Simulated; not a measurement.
## Single-point calculation, with input and output: VB$_{11}$N$_{12}$ (part 2 of 2)

VB$_{11}$N$_{12}$ (defect cell, 24 atoms in the cell); DFT, PBE, PAW, plane waves, scalar-relativistic, spin-polarised; cutoff 420 eV, 1×2×1 k-mesh, Fermi–Dirac smearing of 0.02 eV, collinear spins. It belongs to a series of runs on one base structure; here: parallel moments, free total moment.

Geometry of the input (Å; fractional positions):
```
7.6200  0.0000  0.0000
-2.5400  4.3994  0.0000
0.0000  0.0000  6.5980
V  0.1196  0.3470  0.2480
B  0.1057  0.8401  0.2427
B  0.4456  0.3299  0.2503
B  0.4456  0.8370  0.2495
B  0.7694  0.3250  0.2463
B  0.7835  0.8422  0.2538
B  0.2286  0.1713  0.7497
B  0.2239  0.6722  0.7544
B  0.5545  0.1647  0.7522
B  0.5631  0.6677  0.7441
B  0.8805  0.1631  0.7525
B  0.8829  0.6600  0.7526
N  0.1052  0.3317  0.7482
N  0.1038  0.8273  0.7446
N  0.4432  0.3331  0.7491
N  0.4390  0.8174  0.7444
N  0.7709  0.3345  0.7482
N  0.7823  0.8321  0.7432
N  0.2146  0.1652  0.2499
N  0.2198  0.6631  0.2505
N  0.5561  0.1682  0.2607
N  0.5565  0.6824  0.2480
N  0.8927  0.1487  0.2580
N  0.8758  0.6660  0.2390
```

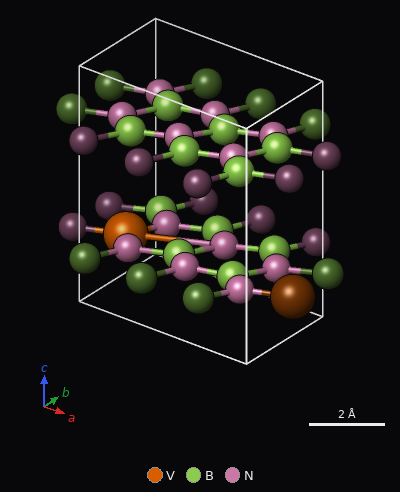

Fig. 1: The structure as given in the input (ball-and-stick view of the cell of the calculation, seen slightly off an axis; neighbours outside the cell are drawn fainter). An atom can appear more than once, as a periodic image.

Log, continued:
```
SCF iter   1: F=—  HF=-9271.595925 eV  |F-HF|=—  |Δ(HF+E_count)|=         —  Δρ=9.46e-2 (↑8.45e-2 ↓9.46e-2)  dr2=8.94e1  dr2_m=3.85e-1  M=1.978 μB ∫|m|=2.124 μB  β_m=0.30  ethr=3.10e-3  ⟨swp⟩=6.0  Hψ=1396  notcnv=0  defer=27
preconditioner: auto → Resta (q_TF=auto, 2.414 Å⁻¹)  ε∞=3.6  [insulator: Δε(μ)=0.152 eV  Ē_g=15.323 eV  σ=0.020 eV  W_gap=0.96  n_scr=52 (ndim 8)  ℏωp=24.7 eV  f_vac=0.000  D(μ)=1.06/eV (n_scr^D=0)  ε∞_Penn≈3.6]
spin=Collinear: Resta preconditioning applied to the charge; magnetization (m = ρ↑ − ρ↓) channel mixes plain (no charge-response kernel on spin).
SCF iter   2: F=—  HF=-9253.577152 eV  |F-HF|=—  |Δ(HF+E_count)|=    1.80e1  Δρ=4.99e-2 (↑4.65e-2 ↓4.99e-2)  dr2=2.02e1  dr2_m=5.10e-1  M=1.991 μB ∫|m|=2.104 μB  β_m=0.30  ethr=3.10e-3  ⟨swp⟩=4.0  Hψ=647  notcnv=0  defer=74
SCF iter   3: F=—  HF=-9248.259577 eV  |F-HF|=—  |Δ(HF+E_count)|=    5.32e0  Δρ=2.89e-2 (↑2.89e-2 ↓2.69e-2)  dr2=4.06e0  dr2_m=5.16e-1  M=1.984 μB ∫|m|=2.118 μB  β_m=0.30  ethr=3.10e-3  ⟨swp⟩=3.5  Hψ=567  notcnv=0  defer=70
SCF iter   4: F=—  HF=-9247.264100 eV  |F-HF|=—  |Δ(HF+E_count)|=   9.95e-1  Δρ=1.90e-2 (↑1.87e-2 ↓1.90e-2)  dr2=1.06e0  dr2_m=3.99e-1  M=1.602 μB ∫|m|=1.770 μB  β_m=0.30  ethr=3.10e-3  ⟨swp⟩=3.0  Hψ=585  notcnv=0  defer=70
SCF iter   5: F=—  HF=-9247.068266 eV  |F-HF|=—  |Δ(HF+E_count)|=   1.96e-1  Δρ=1.49e-2 (↑1.49e-2 ↓1.17e-2)  dr2=1.33e-1  dr2_m=3.29e-1  M=1.244 μB ∫|m|=1.446 μB  β_m=0.30  ethr=1.00e-3  ⟨swp⟩=3.0  Hψ=388  notcnv=0  defer=70
SCF iter   6: F=—  HF=-9247.115297 eV  |F-HF|=—  |Δ(HF+E_count)|=   4.70e-2  Δρ=1.06e-2 (↑9.79e-3 ↓1.06e-2)  dr2=6.94e-2  dr2_m=2.00e-1  M=1.105 μB ∫|m|=1.320 μB  β_m=0.30  ethr=1.26e-4  ⟨swp⟩=3.5  Hψ=600  notcnv=0  defer=68
SCF iter   7: F=—  HF=-9247.156090 eV  |F-HF|=—  |Δ(HF+E_count)|=   4.08e-2  Δρ=8.03e-3 (↑8.03e-3 ↓5.04e-3)  dr2=1.61e-1  dr2_m=7.49e-2  M=1.564 μB ∫|m|=1.715 μB  β_m=0.30  ethr=6.55e-5  ⟨swp⟩=3.0  Hψ=456  notcnv=0  defer=68
SCF iter   8: F=—  HF=-9247.157083 eV  |F-HF|=—  |Δ(HF+E_count)|=   9.93e-4  Δρ=5.64e-3 (↑5.64e-3 ↓4.43e-3)  dr2=3.28e-2  dr2_m=4.82e-2  M=1.418 μB ∫|m|=1.586 μB  β_m=0.30  ethr=6.55e-5  ⟨swp⟩=2.8  Hψ=368  notcnv=0  defer=68
SCF iter   9: F=—  HF=-9247.165902 eV  |F-HF|=—  |Δ(HF+E_count)|=   8.82e-3  Δρ=5.26e-3 (↑4.26e-3 ↓5.26e-3)  dr2=2.58e-2  dr2_m=4.42e-2  M=1.160 μB ∫|m|=1.357 μB  β_m=0.30  ethr=3.10e-5  ⟨swp⟩=3.2  Hψ=439  notcnv=0  defer=68
Mixer restart at iter 9: flushing history
spin-set hold released at iteration 9 (site moments contracting): the magnetisation degrees of freedom join the quasi-Newton model from the next iteration; the mixer history was flushed
SCF iter  10: F=—  HF=-9247.169717 eV  |F-HF|=—  |Δ(HF+E_count)|=   3.81e-3  Δρ=3.74e-3 (↑3.74e-3 ↓3.21e-3)  dr2=1.92e-3  dr2_m=2.43e-2  M=1.199 μB ∫|m|=1.382 μB  β_m=0.56  ethr=2.43e-5  ⟨swp⟩=2.8  Hψ=395  notcnv=0  defer=68
SCF iter  11: F=—  HF=-9247.182088 eV  |F-HF|=—  |Δ(HF+E_count)|=   1.24e-2  Δρ=3.59e-3 (↑1.58e-3 ↓3.59e-3)  dr2=5.47e-2  dr2_m=9.11e-3  M=1.039 μB ∫|m|=1.235 μB  β_m=0.56  ethr=1.82e-6  ⟨swp⟩=3.2  Hψ=583  notcnv=0  defer=68
SCF iter  12: F=—  HF=-9247.181077 eV  |F-HF|=—  |Δ(HF+E_count)|=   1.01e-3  Δρ=1.26e-3 (↑1.26e-3 ↓7.71e-4)  dr2=3.21e-3  dr2_m=1.51e-3  M=1.026 μB ∫|m|=1.202 μB  β_m=0.78  ethr=1.82e-6  ⟨swp⟩=2.8  Hψ=605  notcnv=0  defer=68
SCF iter  13: F=—  HF=-9247.182637 eV  |F-HF|=—  |Δ(HF+E_count)|=   1.56e-3  Δρ=5.11e-4 (↑5.11e-4 ↓3.28e-4)  dr2=7.48e-4  dr2_m=2.57e-4  M=1.003 μB ∫|m|=1.158 μB  β_m=0.85  ethr=1.82e-6  ⟨swp⟩=3.0  Hψ=562  notcnv=0  defer=68
SCF iter  14: F=—  HF=-9247.182871 eV  |F-HF|=—  |Δ(HF+E_count)|=   2.34e-4  Δρ=3.58e-4 (↑3.58e-4 ↓2.73e-4)  dr2=8.17e-4  dr2_m=1.09e-4  M=1.002 μB ∫|m|=1.151 μB  β_m=0.93  ethr=7.06e-7  ⟨swp⟩=2.0  Hψ=468  notcnv=0  defer=68
SCF iter  15: F=—  HF=-9247.182920 eV  |F-HF|=—  |Δ(HF+E_count)|=   4.87e-5  Δρ=1.96e-4 (↑1.96e-4 ↓1.96e-4)  dr2=3.55e-4  dr2_m=3.85e-5  M=1.002 μB ∫|m|=1.151 μB  β_m=0.96  ethr=7.06e-7  ⟨swp⟩=2.0  Hψ=371  notcnv=0  defer=68
SCF iter  16: F=—  HF=-9247.182909 eV  |F-HF|=—  |Δ(HF+E_count)|=   1.04e-5  Δρ=1.16e-4 (↑1.02e-4 ↓1.16e-4)  dr2=5.71e-5  dr2_m=1.73e-5  M=1.002 μB ∫|m|=1.152 μB  β_m=0.96  ethr=3.35e-7  ⟨swp⟩=2.2  Hψ=404  notcnv=0  defer=68
SCF iter  17: F=—  HF=-9247.182852 eV  |F-HF|=—  |Δ(HF+E_count)|=   5.70e-5  Δρ=2.56e-5 (↑2.34e-5 ↓2.56e-5)  dr2=3.19e-6  dr2_m=6.22e-7  M=1.002 μB ∫|m|=1.154 μB  β_m=0.92  ethr=5.38e-8  ⟨swp⟩=2.0  Hψ=440  notcnv=0  defer=68
SCF iter  18: F=—  HF=-9247.182852 eV  |F-HF|=—  |Δ(HF+E_count)|=   1.05e-7  Δρ=1.45e-5 (↑1.31e-5 ↓1.45e-5)  dr2=5.82e-7  dr2_m=2.80e-7  M=1.002 μB ∫|m|=1.155 μB  β_m=0.93  ethr=3.01e-9  ⟨swp⟩=2.2  Hψ=458  notcnv=0  defer=68
iter 19 did not close the SCF: its close was put off for a magnetic moment that had not settled (scf_convergence_deferred on its scf_iter line)
SCF iter  19: F=-9247.182853 eV  HF=-9247.182853 eV  |F-HF|=1.43e-8  |Δ(HF+E_count)|=   3.69e-7  Δρ=2.79e-6 (↑2.79e-6 ↓2.78e-6)  dr2=4.13e-8  dr2_m=6.68e-9  M=1.002 μB ∫|m|=1.155 μB  β_m=0.88  ethr=9.43e-11  ⟨swp⟩=20.5  Hψ=2958  notcnv=0
SCF iter  20: F=—  HF=-9247.182853 eV  |F-HF|=—  |Δ(HF+E_count)|=   2.90e-8  Δρ=4.01e-6 (↑4.01e-6 ↓2.24e-6)  dr2=1.18e-7  dr2_m=6.07e-9  M=1.002 μB ∫|m|=1.155 μB  β_m=0.76  ethr=3.89e-11  ⟨swp⟩=2.0  Hψ=457  notcnv=0  recentre
iter 21 did not close the SCF: its close was put off for a magnetic moment that had not settled (scf_convergence_deferred on its scf_iter line)
SCF iter  21: F=-9247.182853 eV  HF=-9247.182853 eV  |F-HF|=5.57e-9  |Δ(HF+E_count)|=   4.81e-9  Δρ=1.16e-6 (↑1.16e-6 ↓8.80e-7)  dr2=8.66e-9  dr2_m=6.90e-10  M=1.002 μB ∫|m|=1.155 μB  β_m=0.72  ethr=3.89e-11  ⟨swp⟩=6.0  Hψ=1601  notcnv=0
SCF iter  22: F=-9247.182853 eV  HF=-9247.182853 eV  |F-HF|=1.60e-10  |Δ(HF+E_count)|=   1.42e-9  Δρ=2.61e-7 (↑2.61e-7 ↓2.19e-7)  dr2=1.69e-10  dr2_m=8.59e-11  M=1.002 μB ∫|m|=1.155 μB  ethr=8.17e-12  ⟨swp⟩=5.0  Hψ=1472  notcnv=0
SCF 1 converged in 22 iterations: F = -9247.182853 eV  dr2 = 1.69e-10
  greatest PAW one-centre occupation: 1.005 electrons in one spin orbital (limit 2), on the V atom at site 0 (counted from 0), in its partial waves of l = 1
SCF converged after 22 iterations
Magnetization: 1.0018 μB (53.5009 up, 52.4991 down)
Absolute magnetization: 1.1553 μB (∫|ρ↑−ρ↓|, with the PAW one-centre terms)
Spin contamination: 0.0129 ħ² per cell (⟨S²⟩ above its minimum at these occupations)
Per-site moments (μB) at R_I (Å): [(0.22815661272898505, 0.5738920419563741), (0.021024554481580544, 0.5903770995445673), (0.033312623067641774, 0.5948615646114378), (0.010362146809818352, 0.5824527333395612), (0.009484727425206627, 0.5820262403019917), (0.005692378698484073, 0.5567631574380121), (0.001783920682017926, 0.5840779848749036), (0.0002964797765175678, 0.587022636742651), (0.00016418492422314715, 0.5892935069408397), (9.123057216379534e-5, 0.5967391290315082), (-0.00024365464403691402, 0.6024621665467299), (-0.00010157467981097123, 0.587330912262126), (0.0010297841013037449, 0.6119660238754819), (0.003694446897720778, 0.601727349016067), (0.0014186156155514215, 0.5840779848749036), (0.0007458651638154113, 0.587022636742651), (-0.00012005592290119191, 0.5892935069408397), (0.0002857611350766178, 0.587330912262126), (-0.010764611290520603, 0.5899628928865448), (-0.007662916907381152, 0.5738920419563741), (-0.009551199991598298, 0.5820262403019917), (-0.0035537136936672487, 0.5824527333395612), (-0.00974054189242968, 0.5567631574380121), (-0.0050790571079687786, 0.5737753625898394)]
Free energy (F): -9247.182853 eV
Harris-Foulkes:  -9247.182853 eV  (|F-HF|=1.60e-10)
Internal energy: -9247.176021 eV  (E = F + TS)
E sigma→0 (E₀):  -9247.179437 eV
Entropy (-TS):   -0.006832 eV (-0.285 meV/atom)
Fermi energy:    8.927177 eV
--- Per-component energies (eV) ---
  E_band       = -434.340195
  E_kinetic    = 2508.656704
  E_local      = -6191.109933  (includes V_loc(G=0)·N_el)
  E_nonlocal   = 651.805132
  E_hartree    = 2292.549274
  E_xc         = -1204.950643
  E_vxc        = -1500.672818  (∫ρ·V_xc dr)
  E_paw        = -3527.841594  (= ΣΔE_a)
  E_vpaw       = -488.118984  (= ΣTr[D̂ρ^β])
  E_aug_tail   = 0.001521  (compensation charges beyond the density's cutoff)
  E_ewald      = -3776.286482
  E_smearing   = -0.006832  (= −TS)
  E_closure    = -0.000000  (closes the sum)
  Σ components = -9247.182853   (vs F -9247.182853, Δ=0.00e0)
--- Forces (eV/Å), atoms counted from 1 ---
  atom   1  V     -6.34682009    -7.08331461    -1.51526205
  atom   2  B     -0.21916173    -2.34702942    -0.06008661
  atom   3  B     -0.49141031     2.03719363     0.22066536
  atom   4  B     -0.22016653     0.30443621     0.32334812
  atom   5  B      1.84065813     1.10039403     0.48799827
  atom   6  B     -3.10293435    -3.60221776    -0.37927204
  atom   7  B     -3.63502055    -0.94211235    -0.26176900
  atom   8  B     -1.49615539    -2.24721323    -0.66108004
  atom   9  B     -1.11869053    -0.99890258    -0.50882783
  atom  10  B     -1.73553794    -0.46835537     0.15690134
  atom  11  B      1.83304705     1.20316755    -0.40886806
  atom  12  B      1.28602042     1.35912942    -0.59819640
  atom  13  N      0.97759533     0.09629220     0.29476080
  atom  14  N      1.69103275     1.17632303     0.61930002
  atom  15  N      1.73340227    -0.24719826     0.14702326
  atom  16  N      1.33866275     2.81513067     0.36833923
  atom  17  N      1.17539799    -1.67660677     0.45503115
  atom  18  N     -2.13037481     0.05941572     0.34478590
  atom  19  N     21.89400165   -11.27772100     0.21269293
  atom  20  N     -1.08453447    30.14404033     0.42698269
  atom  21  N     -1.26750411    -0.74529782    -0.60140680
  atom  22  N      1.67579809    -2.94381084     0.11125400
  atom  23  N    -16.83481926    -3.89956711     0.55938524
  atom  24  N      4.23751790    -1.81617083     0.26630049
  max |Σ_I F_I| component: 4.86e-6 eV/Å
--- Stress (GPa, compression-positive) ---
       24.758780      -2.459212      -1.034099
       -2.459205      38.959156      -0.013535
       -1.034099      -0.013539       6.002541
  P = ⅓ Tr σ = 23.2402 GPa (232.402 kbar)
--- Band table (eV) ---
  k-point 0 ↑: bands = ["-56.1084", "-31.9021", "-30.9562", "-29.2615", "-12.2538", "-11.8800", "-10.4014", "-10.2820", "-9.9977", "-9.7346", "-9.5260", "-9.3563", "-9.0820", "-8.8575", "-8.3740", "-8.3215", "-3.6715", "-3.4036", "-3.2845", "-2.6994", "-2.5781", "-2.0527", "-1.5294", "-1.4947", "-1.1910", "-0.9405", "-0.7227", "-0.1842", "0.0835", "0.4802", "0.9896", "1.1435", "1.2332", "1.4353", "1.4994", "1.5820", "1.7047", "2.1029", "2.4124", "2.5170", "2.6764", "2.8526", "3.1141", "3.4890", "3.8610", "3.9601", "3.9972", "4.2507", "4.4041", "4.6522", "4.7612", "5.1413", "8.1500", "8.8840", "8.9699", "9.8645", "10.3592", "10.9138", "11.0690", "11.3140", "11.5241", "11.6831", "12.4074", "12.5234", "12.9632", "13.0899", "13.4139", "13.6707", "14.1011", "14.6259", "14.8351", "14.9801", "15.2686", "15.4919", "15.6406", "15.7418", "15.9364", "16.0933"]
  k-point 1 ↑: bands = ["-56.1084", "-31.9023", "-30.9561", "-29.2614", "-11.3591", "-11.1213", "-10.9295", "-10.7424", "-10.4342", "-10.2404", "-10.1596", "-9.8979", "-8.8827", "-8.5984", "-8.3611", "-8.3298", "-3.2695", "-2.6346", "-2.5676", "-2.3916", "-1.9554", "-1.3521", "-1.2258", "-1.0765", "-0.9193", "-0.5644", "-0.3834", "-0.2916", "0.0349", "0.4255", "0.5241", "0.7135", "0.8348", "0.9726", "1.1201", "1.6598", "1.7287", "1.7528", "2.1837", "2.3363", "2.4489", "2.5414", "2.7631", "2.8130", "2.9166", "3.4240", "3.4926", "3.6803", "3.9899", "4.3777", "5.1475", "5.3601", "8.4707", "9.2588", "9.4987", "10.1005", "10.2516", "10.6992", "10.9283", "11.7127", "12.1374", "12.4622", "12.6399", "12.8886", "12.9699", "13.1992", "13.4458", "13.8017", "14.0987", "14.3163", "14.3834", "14.7609", "14.9744", "15.5280", "15.7737", "16.2826", "16.4288", "16.5388"]
  k-point 0 ↓: bands = ["-55.6847", "-31.6790", "-30.5209", "-28.6730", "-12.2357", "-11.8750", "-10.3932", "-10.2749", "-9.9761", "-9.7290", "-9.5237", "-9.3558", "-9.0791", "-8.8443", "-8.3658", "-8.2969", "-3.6387", "-3.3466", "-3.2784", "-2.6642", "-2.5779", "-2.0479", "-1.5107", "-1.4732", "-1.1868", "-0.9083", "-0.6678", "-0.1544", "0.0851", "0.4837", "1.0711", "1.2115", "1.2886", "1.4387", "1.5372", "1.6837", "1.7131", "2.1655", "2.4419", "2.5207", "2.7138", "2.9040", "3.1491", "3.5020", "3.8866", "3.9632", "4.0896", "4.2718", "4.4219", "4.6576", "4.7643", "5.1565", "8.8014", "9.2373", "9.3180", "9.9769", "10.4084", "10.9873", "11.1190", "11.4265", "11.6583", "11.8454", "12.4556", "12.5475", "13.0971", "13.2972", "13.5530", "13.8640", "14.2052", "14.6437", "14.8949", "15.0601", "15.3539", "15.6728", "15.7816", "15.8733", "16.0121", "16.1895"]
  k-point 1 ↓: bands = ["-55.6846", "-31.6792", "-30.5208", "-28.6729", "-11.3470", "-11.1145", "-10.9249", "-10.7403", "-10.4215", "-10.2277", "-10.1471", "-9.8740", "-8.8749", "-8.5940", "-8.3471", "-8.3213", "-3.2232", "-2.5849", "-2.5656", "-2.3874", "-1.9133", "-1.3365", "-1.1819", "-1.0759", "-0.9181", "-0.5330", "-0.3814", "-0.2881", "0.1194", "0.4522", "0.5297", "0.7278", "0.8845", "1.0411", "1.1504", "1.6840", "1.7435", "1.8054", "2.1874", "2.3705", "2.5430", "2.5524", "2.7703", "2.8445", "2.9494", "3.4886", "3.5406", "3.7083", "4.0577", "4.4158", "5.1601", "5.3774", "9.2145", "9.5771", "9.7785", "10.2028", "10.2688", "10.8887", "11.1074", "11.9433", "12.2022", "12.5699", "12.7256", "13.0435", "13.0971", "13.2384", "13.4826", "13.9254", "14.1366", "14.3740", "14.4904", "14.8902", "15.0252", "15.5680", "15.8028", "16.3662", "16.5071", "16.5919"]
```

Results in brief:

```json
{"quantity": "outcome", "value": "converged"}
{"quantity": "electrons treated", "value": "106"}
{"quantity": "free energy", "value": "−9247.1829 eV"}
{"quantity": "Fermi energy", "value": "8.927 eV"}
{"quantity": "net moment of the cell", "value": "1.00 μB"}
{"quantity": "integrated absolute moment", "value": "1.16 μB"}
{"quantity": "pressure", "value": "23.24 GPa"}
{"quantity": "largest force (length of the vector)", "value": "30.167 eV/Å"}
{"quantity": "hardware", "value": "4 threads of Arm Neoverse V2, 24 GiB of memory available, shared host"}
{"quantity": "wall time", "value": "3.9 s (CPU time 14 s)"}
{"quantity": "peak memory", "value": "0.61 GiB"}
```

Notes:

The k-point mesh may be coarse for a cell of this size, so the results may not be converged.
